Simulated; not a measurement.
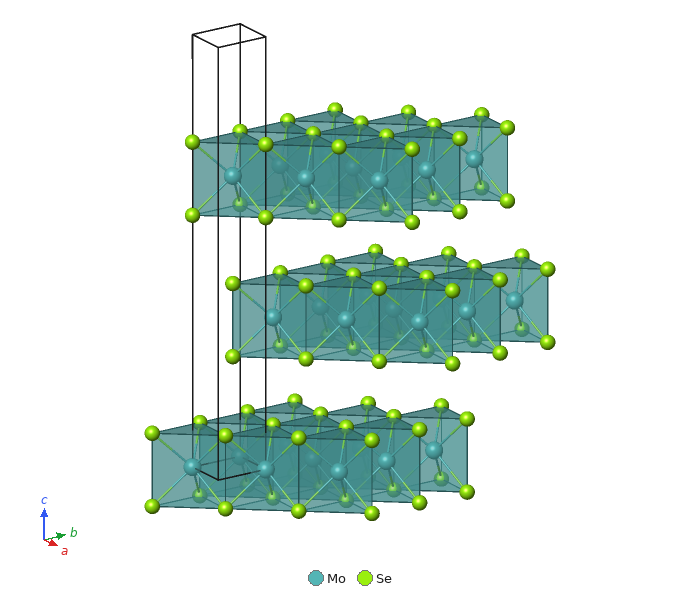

Polyhedra are drawn about Mo (bonds: Mo–Se below 2.8 Å); other atoms are plain spheres.

MoSe2 (space group R3m, No. 160). Coordinates: the input geometry of an electronic-structure calculation (not necessarily at equilibrium); the starting structure was generated, so it need not be a known form of this composition.

Sharing among the drawn polyhedra:

| site | polyhedron | corner-sharing neighbours | edge-sharing | face-sharing | bond (Å) |
| --- | --- | --- | --- | --- | --- |
| Mo | MoSe6 trigonal prism | 0 | 6 | 0 | 2.53 |

They form layers of edge-sharing trigonal prisms parallel to (001).

Run time: the HSE06 single point behind this (3 atoms in its input) took 28 s (wall time) on 4 threads (processor not recorded). The program was a development build.
